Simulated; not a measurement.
## Electronic structure of CaTiO3 in real space

Input file:

```
crystal:
  lattice:
    - [3.8134981108, 0.0, 0.0]
    - [0.0, 3.8134981108, 0.0]
    - [0.0, 0.0, 3.8134981108]
  atoms:
    - { symbol: Ca, position: [0.0, 0.0, 0.0] }
    - { symbol: Ti, position: [0.5, 0.5, 0.5] }
    - { symbol: O, position: [0.5, 0.5, 0.0] }
    - { symbol: O, position: [0.5, 0.0, 0.5] }
    - { symbol: O, position: [0.0, 0.5, 0.5] }
kpoints:
  mp_grid: { grid: [6, 6, 6] }
  band_path:
    path: [[0.0, 0.0, 0.0], [0.0, 0.5, 0.0], [0.5, 0.5, 0.0], [0.5, 0.5, 0.5]]
    npoints: 1
hamiltonian:
  xc: pbe
scf:
  occupations: { method: fermi_dirac, width: 0.02 }
  n_extra_bands: 5
output:
  forces: true
  stress: true
  eigenvalues: true
  write_density: true
  write_potential: true
  elf: true
  volumetric_format: npy
```

Run with:

```sh
dft run input.yaml --threads 2 --pin off --max-ram 29491MiB --backend cpu --events-out ev --progress --plain --runs-dir out
```

Below, planes, directions and counts refer to the conventional cell (a = 3.81 Å, b = 3.81 Å, c = 3.81 Å, α = 90.00°, β = 90.00°, γ = 90.00°).

Space group Pm-3m; started from the cubic perovskite prototype, which need not be the ambient phase; changed on purpose from its base cell (hydrostatic strain -1.0%); computed pressure about 11 GPa in this cell; computed without spin polarisation.

All numbers below come from DFT, PBE, plane waves, PAW.

The density is the valence pseudo-density of a PAW calculation; it isn't the true density close to the nuclei.

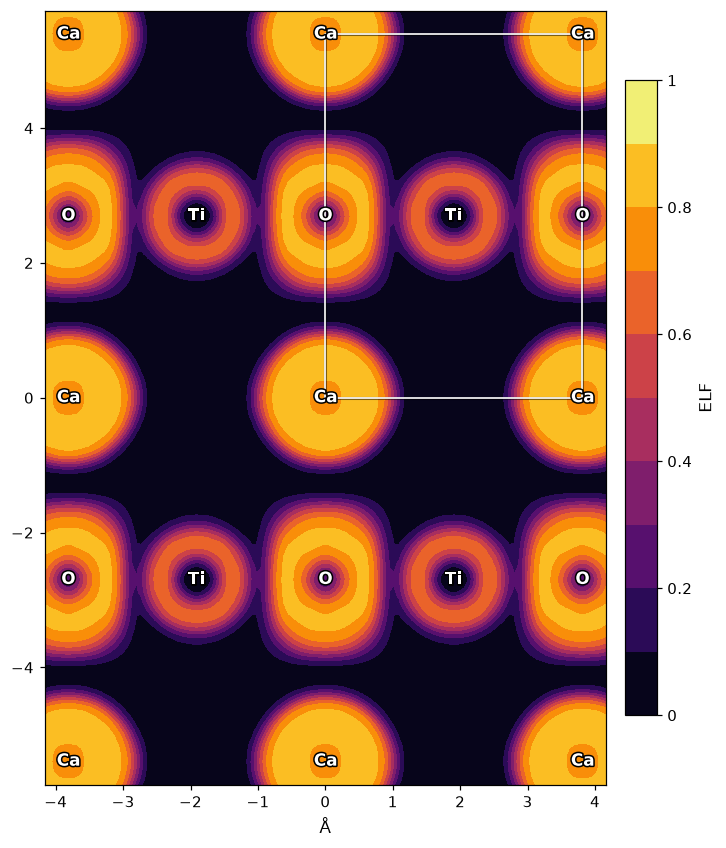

Figure 1. Electron localisation function on the (11̄0) plane of the conventional cell.

### What do the fields say about this system?

- The plane passes through Ca, Ti and O nuclei.
- Ti–O (1.91 Å): the ELF peaks at about 0.85 in the valence shell of O, 0.6 Å from its nucleus, and is about 0.20 at the midpoint (no shared electron pair shows on this line).
- Ca–O (2.70 Å): the ELF is about 0.05 at the midpoint: an ionic contact with no shared pair.
- The features right at Ca and Ti lie inside the PAW spheres, where the map follows smoothed inner orbitals and isn't to be read closely.

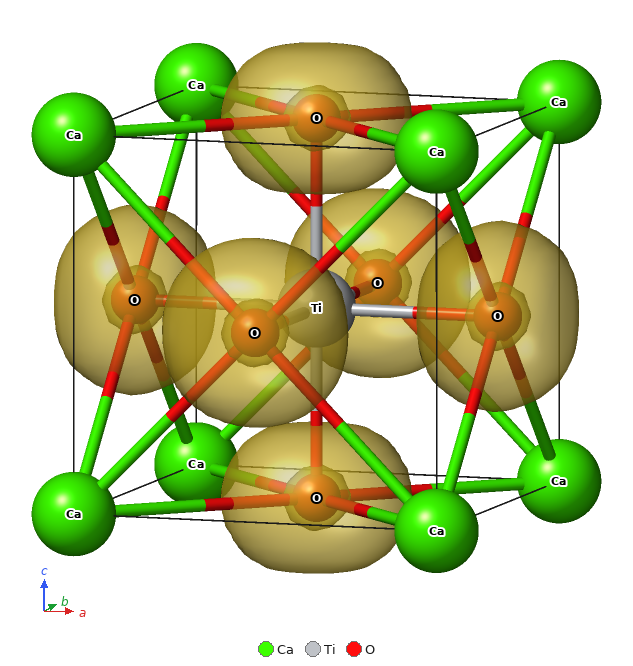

Figure 2. Isosurface of the electron localisation function at 0.65 (yellow), seen slightly off an axis. Core shells and regions of very low density are left out. Sticks mark near contacts.

### Where are the electrons localised?

At this value the surface marks out three regions wrapped around O (the valence shell of each), counted in one cell of 5 atoms. Regions shared between cells count once.

### Does the calculation give a band gap?

It is gapped, with a Kohn–Sham gap of 2.0 eV at the computed k-points, an upper bound to the gap of this method.

Timing: the PBE single point behind this (5 atoms in its input) took 1.2 s on 2 threads of AMD EPYC 7R13 (Zen 3), with a peak memory of 0.47 GiB. The host was shared with other jobs. The program was a development build.
